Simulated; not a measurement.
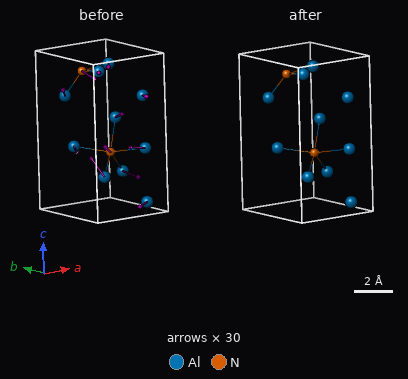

The structure of solid Al5N (a generated structure, set up in P1) before (left) and after (right) a relaxation, at one scale. The purple arrows give the displacements (the part carried along by the change of the cell is left out), magnified 30 times.

The picture is a ball-and-stick view of the cell of the calculation, seen from a free direction.

Method: DFT PBE, scalar-relativistic, plane waves, PAW. Set-up: plane-wave cutoff 420 eV; k-point mesh 8 × 8 × 6; occupations gaussian; smearing width 0.1 eV; no spin polarisation; cell and atoms relaxed; force threshold 0.01 eV/Å; at most 80 steps.

Question: What changed between the two?

Answer: Over 5 accepted moves (7 points after the start) the energy falls by 2.8 meV per atom. Largest force component: 0.093 eV/Å at the start, 0.0035 eV/Å at the end. The pressure goes from 0.10 to 0.01 GPa. The line search rejected the trial step at point 3 of the run, counted from 0. At 1 point the geometry stayed and the basis and grid were re-selected for the new cell (energy shift of 0.1 meV per atom at most each time). The atom that moves furthest relative to the cell is an Al atom (0.047 Å along [−1 2 2]). By element the largest moves are Al 0.047 Å, N 0.043 Å. The drawn cell changes as follows: a 4.727 → 4.761 Å (+0.7 %), b 4.959 → 5.032 Å (+1.5 %), c 8.459 → 8.298 Å (−1.9 %), α 87.3° → 87.8°, β 89.3° → 88.9°, γ 89.7° → 90.4°; the volume changes by +0.3 %. Some distances before and after: Al–N 2.082 → 2.053 Å, Al–N 2.002 → 2.030 Å, Al–N 1.962 → 1.970 Å, Al–N 1.877 → 1.872 Å. Among the angles between lasting bonds that change: Al–N–Al 131.7° → 133.7°. The space group stays P1 (No. 1).

Cost: the PBE cell relaxation behind this (12 atoms in its input) took 17 min on one thread of Intel Xeon at 2.7 GHz, with a peak memory of 1.2 GiB. Launch command: `dft run input.yaml --threads 1 --pin off --max-ram 2560MiB --backend cpu --events-out ev --progress --plain --runs-dir out`. The host was shared, so the time is rough. The program was a development build.
